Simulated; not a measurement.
System NaPrO2 (space group R-3m, No. 166); source of the atomic positions: the end point of a relaxation at fixed volume with DFT PBEsol, scalar-relativistic, plane waves, PAW; the starting structure was generated, so it need not be a known form of this composition.

```cif
data_structure
_symmetry_space_group_name_H-M 'R-3m:H'
_symmetry_Int_Tables_number 166
_cell_length_a 3.5047
_cell_length_b 3.5047
_cell_length_c 16.4126
_cell_angle_alpha 90.000
_cell_angle_beta 90.000
_cell_angle_gamma 120.000
_cell_volume 174.58
loop_
_atom_site_label
_atom_site_type_symbol
_atom_site_symmetry_multiplicity
_atom_site_Wyckoff_symbol
_atom_site_fract_x
_atom_site_fract_y
_atom_site_fract_z
_atom_site_occupancy
Na1 Na 3 b 0.33333 0.66667 0.16667 1
Pr1 Pr 3 a 0.00000 0.00000 0.00000 1
O1 O 6 c 0.00000 0.00000 0.26038 1
```

Describe the stacking along c, with columns A (0, 0), B (1/3, 2/3), C (2/3, 1/3) of the hexagonal mesh.

Pr(A) – O(C) – Na(B) – O(A) – Pr(C) – O(B) – Na(A) – O(C) – Pr(B) – O(A) – Na(C) – O(B) (twelve layers in 16.41 Å).

O layers alone: CABCAB, the cubic close-packed type.

Na: three octahedral sites; Pr: three octahedral sites in each hexagonal cell.

Polytype symbol O3, Delmas's symbol (site of Na and number of slabs in the repeat).

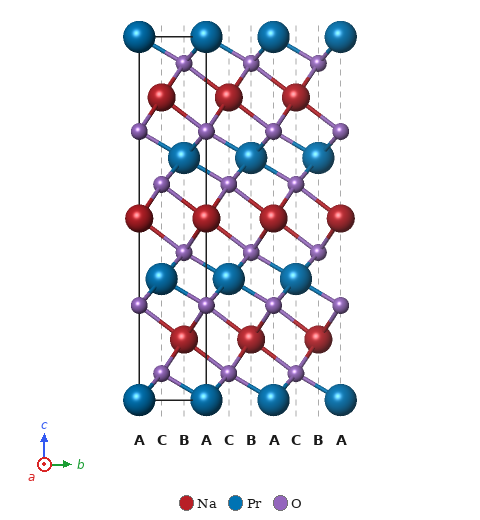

The picture looks along a close-packed row of the hexagonal mesh; c points upwards. The dashed lines mark the three columns A (0, 0), B (1/3, 2/3) and C (2/3, 1/3). The sequence starts with the first layer at or above the cell's origin.

Cost: the PBEsol fixed-volume relaxation behind this (4 atoms in its input) took 37 s on 4 threads (processor not recorded). The command was `dft run input.yaml --threads 4 --pin off --max-ram 4096MiB --backend cpu --events-out ev --progress --plain --runs-dir out`. The program was a development build.
